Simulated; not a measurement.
# Li₃₁F₃₂: geometry relaxation (part 3 of 3)

Li₃₁F₃₂ (defect cell, 63 atoms in the cell); DFT, PBEsol, PAW, plane waves; cutoff 420 eV, 1×1×1 k-mesh, Fermi–Dirac smearing of 0.01 eV.

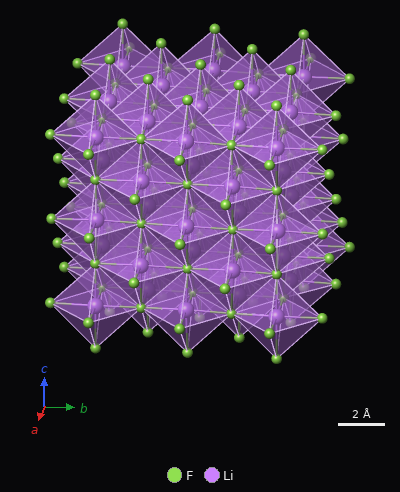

Figure 1. The input geometry (polyhedral view of the cell of the calculation, seen at an oblique angle; polyhedra are completed across the faces of the cell).

## Output, continued
```
  k-point 0 ↑: bands = ["-39.3293", "-39.3136", "-39.3097", "-39.3095", "-39.2988", "-39.2985", "-39.2974", "-39.2889", "-39.2887", "-39.2874", "-39.2871", "-39.2836", "-39.2612", "-39.2516", "-39.2443", "-39.2356", "-39.2353", "-39.2274", "-39.2272", "-39.2248", "-39.2244", "-39.2243", "-39.2173", "-39.2119", "-39.2116", "-39.2063", "-39.2061", "-39.2025", "-39.0754", "-39.0751", "-39.0743", "-19.0421", "-18.8951", "-18.8948", "-18.8794", "-18.7857", "-18.7855", "-18.7732", "-18.7135", "-18.6393",
      "-18.6390", "-18.6360", "-18.6337", "-18.6096", "-18.6095", "-18.6057", "-18.6055", "-18.5959", "-18.5620", "-18.5419", "-18.5416", "-18.5078", "-18.5076", "-18.4790", "-18.4344", "-18.4285", "-18.4283", "-18.4277", "-18.4248", "-18.4248", "-18.4105", "-18.3490", "-18.3483", "-2.0394", "-2.0393", "-2.0328", "-1.7137", "-1.7136", "-1.6724", "-1.6666", "-1.6341", "-1.6337", "-1.5931", "-1.5930", "-1.5642", "-1.4669", "-1.4666", "-1.4654", "-1.4134", "-1.3745",
      "-1.3744", "-1.3722", "-1.3578", "-1.3575", "-1.3363", "-1.2550", "-1.2549", "-1.2377", "-0.9249", "-0.9248", "-0.8970", "-0.8899", "-0.8896", "-0.8894", "-0.8131", "-0.7970", "-0.7968", "-0.7374", "-0.7370", "-0.6874", "-0.4036", "-0.3943", "-0.3939", "-0.3784", "-0.3522", "-0.3384", "-0.3383", "-0.3163", "-0.3159", "-0.2789", "-0.2789", "-0.2578", "-0.1086", "-0.1069", "-0.1067", "-0.0019", "-0.0018", "0.0395", "0.0398", "0.0607",
      "0.0610", "0.0785", "0.0785", "0.1339", "0.1540", "0.1542", "0.1614", "0.1756", "0.1993", "0.1996", "0.2378", "0.2379", "0.2826", "0.3099", "0.3359", "0.3360", "0.3780", "0.3806", "0.3808", "0.3907", "0.4005", "0.4128", "0.4130", "0.4622", "0.4880", "0.4883", "0.5124", "0.5387", "0.5391", "0.5900", "0.5929", "0.5932", "0.6177", "0.6181", "0.6929", "0.7307", "0.7315", "0.7723", "0.7728", "10.3818",
      "11.3729", "11.4314", "11.4317", "11.6003", "11.8666", "11.8844", "11.8846", "12.2482", "12.3556", "12.3561", "13.0329", "13.1383", "13.1390", "13.1602", "13.2545", "13.2758", "13.2762", "13.4309", "13.4315", "13.7485", "13.7494", "13.8702", "14.9623", "15.0017", "15.0022", "15.0183", "15.0515", "15.0522", "15.2241", "15.3748", "15.3750", "16.0839", "16.0852", "16.2055", "16.2113", "16.2371", "16.2377", "16.2695", "16.3302", "16.3307",
      "16.7295", "16.7684", "16.7685", "16.8343", "16.8346", "16.8889", "16.9165", "16.9176", "16.9281", "17.1704", "17.1913", "17.1918", "17.5898", "17.7311", "17.8024", "17.8030", "17.8993", "17.9005", "17.9083", "18.6085", "18.6094", "18.6505", "19.0710"]
  k-point 0 ↓: bands = ["-39.3297", "-39.3140", "-39.3101", "-39.3099", "-39.2992", "-39.2990", "-39.2978", "-39.2893", "-39.2892", "-39.2878", "-39.2875", "-39.2839", "-39.2615", "-39.2524", "-39.2451", "-39.2364", "-39.2361", "-39.2282", "-39.2280", "-39.2253", "-39.2250", "-39.2249", "-39.2180", "-39.2127", "-39.2124", "-39.2071", "-39.2069", "-39.2034", "-39.0761", "-39.0757", "-39.0750", "-19.0014", "-18.8528", "-18.8524", "-18.8389", "-18.7421", "-18.7418", "-18.7348", "-18.6721", "-18.6015",
      "-18.5985", "-18.5981", "-18.5935", "-18.5764", "-18.5763", "-18.5645", "-18.5642", "-18.5441", "-18.4973", "-18.4831", "-18.4827", "-18.4540", "-18.4538", "-18.4353", "-18.3898", "-18.3896", "-18.3817", "-18.3656", "-18.3422", "-18.3418", "-18.3100", "-18.2459", "-18.2456", "-2.0071", "-2.0071", "-1.9956", "-1.6745", "-1.6744", "-1.6393", "-1.6208", "-1.5968", "-1.5965", "-1.5622", "-1.5620", "-1.5245", "-1.4429", "-1.4418", "-1.4414", "-1.3773", "-1.3447",
      "-1.3445", "-1.3427", "-1.3127", "-1.3124", "-1.2896", "-1.2115", "-1.2112", "-1.1804", "-0.8824", "-0.8822", "-0.8568", "-0.8519", "-0.8518", "-0.8514", "-0.7591", "-0.7472", "-0.7471", "-0.6865", "-0.6862", "-0.6369", "-0.3529", "-0.3454", "-0.3438", "-0.3436", "-0.3012", "-0.2978", "-0.2977", "-0.2647", "-0.2644", "-0.2284", "-0.2283", "-0.1961", "-0.0572", "-0.0506", "-0.0504", "0.0450", "0.0450", "0.0843", "0.0845", "0.1033",
      "0.1062", "0.1218", "0.1219", "0.1871", "0.1954", "0.2210", "0.2212", "0.2385", "0.2442", "0.2445", "0.2653", "0.2654", "0.3411", "0.3594", "0.3854", "0.3856", "0.4159", "0.4161", "0.4184", "0.4241", "0.4384", "0.4605", "0.4606", "0.5248", "0.5571", "0.5573", "0.5724", "0.6013", "0.6018", "0.6336", "0.6339", "0.6508", "0.6761", "0.6763", "0.7512", "0.8517", "0.8519", "0.8550", "0.8555", "10.3902",
      "11.3889", "11.4430", "11.4432", "11.6032", "11.8808", "11.8937", "11.8939", "12.2535", "12.3615", "12.3619", "13.0489", "13.1481", "13.1488", "13.1713", "13.2666", "13.2881", "13.2885", "13.4461", "13.4467", "13.7591", "13.7601", "13.8816", "14.9718", "15.0115", "15.0120", "15.0289", "15.0613", "15.0620", "15.2426", "15.3942", "15.3945", "16.0944", "16.0958", "16.2198", "16.2221", "16.2521", "16.2527", "16.2839", "16.3412", "16.3418",
      "16.7428", "16.7782", "16.7784", "16.8375", "16.8378", "16.8999", "16.9273", "16.9285", "16.9392", "17.1909", "17.2062", "17.2068", "17.5994", "17.7347", "17.8046", "17.8052", "17.9081", "17.9093", "17.9135", "18.6109", "18.6117", "18.6581", "19.0752"]
--- Relaxed structure (4 steps of the walk, 4 accepted, 0 SCFs on fresh bases) ---
  F+E_penalty+E_count = -32000.01063219 eV   max|allowed force component| = 1.609e-2 eV/Å
  atoms:
    - { symbol: F, position: [0.24988365106244204, 1.0000949917459654, 0.9999135414176921] }
    - { symbol: F, position: [0.2489071205648419, 0.9999373477719895, 0.49983201892058965] }
    - { symbol: F, position: [0.24895549890319366, 0.5000546242215488, 0.9997654000114191] }
    - { symbol: F, position: [0.23803038442757735, 0.5002584389166165, 0.5000772442892083] }
    - { symbol: F, position: [0.7508684757478588, 1.0001097832930579, -7.485915433009776e-5] }
    - { symbol: F, position: [0.7518560286309371, 1.0002010031638746, 0.49999186423616937] }
    - { symbol: F, position: [0.7517723363964139, 0.5002081645272961, 3.0670118703224065e-5] }
    - { symbol: F, position: [0.7625942492570008, 0.4999695984215032, 0.499823372379327] }
    - { symbol: F, position: [0.000372503471878698, 0.2496416474569301, -7.21414565130504e-5] }
    - { symbol: F, position: [1.000153132125257, 0.24867754351486904, 0.49982825062120806] }
    - { symbol: F, position: [0.0003782538472023843, 0.7506067705131285, 0.9999349811934363] }
    - { symbol: F, position: [0.0003487615250925061, 0.751585091732084, 0.49997682818160766] }
    - { symbol: F, position: [0.5002686283583901, 0.248714257920205, 0.9997082692375963] }
    - { symbol: F, position: [0.5005270802304457, 0.23774144920703563, 0.5000663733666694] }
    - { symbol: F, position: [0.5004219366365376, 0.7515513537329468, 0.9999605613406093] }
    - { symbol: F, position: [0.5002565952914143, 0.7623531592983858, 0.4998368106211723] }
    - { symbol: F, position: [1.0003699808049082, 1.0001065923607082, 0.24940772801123293] }
    - { symbol: F, position: [0.00039051744475545144, 1.0001265718329087, 0.7504008097709952] }
    - { symbol: F, position: [1.0001268055713224, 0.500055983726345, 0.2484464198163276] }
    - { symbol: F, position: [1.0004047067113264, 0.5002238231444969, 0.7514678154853935] }
    - { symbol: F, position: [0.5002706802820216, -3.0086029549888147e-5, 0.24839084637990985] }
    - { symbol: F, position: [0.5004587118972238, 0.0002025810955582481, 0.7514125656739437] }
    - { symbol: F, position: [0.5005135953620293, 0.5002534899639992, 0.23775058331083507] }
    - { symbol: F, position: [0.5002262886545272, 0.499956957770369, 0.7621226204825973] }
    - { symbol: F, position: [0.25061547719124616, 0.25040105989092526, 0.25022327622718415] }
    - { symbol: F, position: [0.25052077656614097, 0.25030255912953214, 0.7494856796895201] }
    - { symbol: F, position: [0.2505357407951894, 0.7496605919113934, 0.25009843953137495] }
    - { symbol: F, position: [0.25079916066069874, 0.7499410820465167, 0.7497551568264804] }
    - { symbol: F, position: [0.7499243329078027, 0.25028024563088414, 0.2500687099487293] }
    - { symbol: F, position: [0.750223082431738, 0.25054078803355845, 0.749794283177901] }
    - { symbol: F, position: [0.7501565661807688, 0.749954579767247, 0.25033133061444246] }
    - { symbol: F, position: [0.7500686894376779, 0.7498342889263027, 0.7496791586170519] }
    - { symbol: Li, position: [0.00035142975239343407, 1.0001229882346807, 0.9999030128345725] }
    - { symbol: Li, position: [1.0003345526823404, 7.137591190040431e-5, 0.4998563787919884] }
    - { symbol: Li, position: [0.0003282678738150966, 0.5000830454631048, -0.00013748535421221882] }
    - { symbol: Li, position: [0.0005479355831702159, 0.5001075060909381, 0.5000125845037009] }
    - { symbol: Li, position: [0.5003845613631667, 1.0000757038959025, 0.999901752378673] }
    - { symbol: Li, position: [0.5005409988003374, 0.00021027098453264286, 0.4999354919986374] }
    - { symbol: Li, position: [0.5004118705387338, 0.5001545359831424, 1.0001046393264725] }
    - { symbol: Li, position: [0.25128945799305225, 0.2510477639310554, -0.0002890327616039576] }
    - { symbol: Li, position: [0.2563528117429742, 0.2560797486761488, 0.5000232179056061] }
    - { symbol: Li, position: [0.2512653192937815, 0.7491982540998953, -6.093065760059483e-5] }
    - { symbol: Li, position: [0.2563743173043485, 0.7438673335084935, 0.4998896234471597] }
    - { symbol: Li, position: [0.7494162000974836, 0.25107477442764375, -4.04088632846422e-5] }
    - { symbol: Li, position: [0.744269057052091, 0.2559327194970096, 0.49992206899520386] }
    - { symbol: Li, position: [0.7494981215217841, 0.7492440134464934, 0.000163351620009835] }
    - { symbol: Li, position: [0.7448325303883232, 0.7446389757754126, 0.49981572285581094] }
    - { symbol: Li, position: [0.2513409610531747, -9.226199700979553e-5, 0.2508263479339121] }
    - { symbol: Li, position: [0.25132250953306295, 1.0001666810688337, 0.7489253072164501] }
    - { symbol: Li, position: [0.25626345098379055, 0.5002560047789979, 0.25595668125118975] }
    - { symbol: Li, position: [0.2561623419585903, 0.5001031357102597, 0.7436696995041591] }
    - { symbol: Li, position: [0.7493786808310804, 1.000106500353421, 0.25086804580960204] }
    - { symbol: Li, position: [0.7495319576199718, 1.0003105266871122, 0.7490081669023682] }
    - { symbol: Li, position: [0.7442126775552372, 0.5000867466425553, 0.255787905480473] }
    - { symbol: Li, position: [0.7450533456457529, 0.4999756996907453, 0.7445087046843393] }
    - { symbol: Li, position: [1.0002057081498552, 0.2510839850414331, 0.2507952721692928] }
    - { symbol: Li, position: [0.0004697769842027974, 0.2511269998943866, 0.7489527949207957] }
    - { symbol: Li, position: [1.0003848846998853, 0.7491506293030947, 0.2508792953886602] }
    - { symbol: Li, position: [0.0006111005880937294, 0.7492364792810023, 0.7489584882877038] }
    - { symbol: Li, position: [0.5004853340873108, 0.2559440195377227, 0.2558340076058218] }
    - { symbol: Li, position: [0.5003781754896666, 0.25594334730179186, 0.743720506321494] }
    - { symbol: Li, position: [0.5003654234179362, 0.7439675163979766, 0.2559352345575189] }
    - { symbol: Li, position: [0.5002674900387297, 0.7447296457426884, 0.7444069460565994] }
--- Löwdin populations: 63 sites ---
  site symbol       q [e]    m [muB]
     0      F      7.7082     0.0130
     1      F      7.6942     0.0325
     2      F      7.6939     0.0329
     3      F      7.6749     0.0702
     4      F      7.7085     0.0126
     5      F      7.6955     0.0308
     6      F      7.6954     0.0309
     7      F      7.6700     0.0765
     8      F      7.7083     0.0129
     9      F      7.6942     0.0324
    10      F      7.7085     0.0127
    11      F      7.6953     0.0310
    12      F      7.6942     0.0325
    13      F      7.6741     0.0712
    14      F      7.6950     0.0314
    15      F      7.6711     0.0751
    16      F      7.7082     0.0131
    17      F      7.7084     0.0128
    18      F      7.6942     0.0325
    19      F      7.6958     0.0303
    20      F      7.6947     0.0319
    21      F      7.6953     0.0310
    22      F      7.6737     0.0717
    23      F      7.6696     0.0771
    24      F      7.7021     0.0227
    25      F      7.7074     0.0152
    26      F      7.7072     0.0155
    27      F      7.7070     0.0157
    28      F      7.7072     0.0155
    29      F      7.7070     0.0157
    30      F      7.7072     0.0155
    31      F      7.7021     0.0226
    32     Li      2.2230    -0.0003
    33     Li      2.2230    -0.0006
    34     Li      2.2230    -0.0006
    35     Li      2.2245    -0.0012
    36     Li      2.2230    -0.0006
    37     Li      2.2245    -0.0012
    38     Li      2.2245    -0.0012
    39     Li      2.2228    -0.0005
    40     Li      2.2204    -0.0009
    41     Li      2.2227    -0.0005
    42     Li      2.2207    -0.0009
    43     Li      2.2227    -0.0005
    44     Li      2.2207    -0.0009
    45     Li      2.2228    -0.0005
    46     Li      2.2204    -0.0009
    47     Li      2.2228    -0.0005
    48     Li      2.2227    -0.0005
    49     Li      2.2204    -0.0009
    50     Li      2.2207    -0.0009
    51     Li      2.2227    -0.0004
    52     Li      2.2228    -0.0005
    53     Li      2.2207    -0.0009
    54     Li      2.2205    -0.0010
    55     Li      2.2228    -0.0005
    56     Li      2.2227    -0.0004
    57     Li      2.2227    -0.0005
    58     Li      2.2228    -0.0005
    59     Li      2.2204    -0.0009
    60     Li      2.2207    -0.0009
    61     Li      2.2207    -0.0009
    62     Li      2.2204    -0.0010
  spilling = 0.005824 (of n_electrons = 317.000000)
```

## Results in brief

| quantity | value |
| --- | --- |
| outcome | converged |
| electrons treated | 317 |
| free energy | −32000.0106 eV |
| Fermi energy | 0.865 eV |
| net moment of the cell | 1.00 μB |
| largest force (length of the vector) at the end | 0.021 eV/Å |
| hardware | 7 threads of Arm Neoverse-V2, 28 GiB of memory available, shared host |
| wall time | 54 s (CPU time 5.9 min) |
| peak memory | 1.6 GiB |

## Remarks

The k-point mesh may be coarse for a cell of this size, so the results may not be converged.
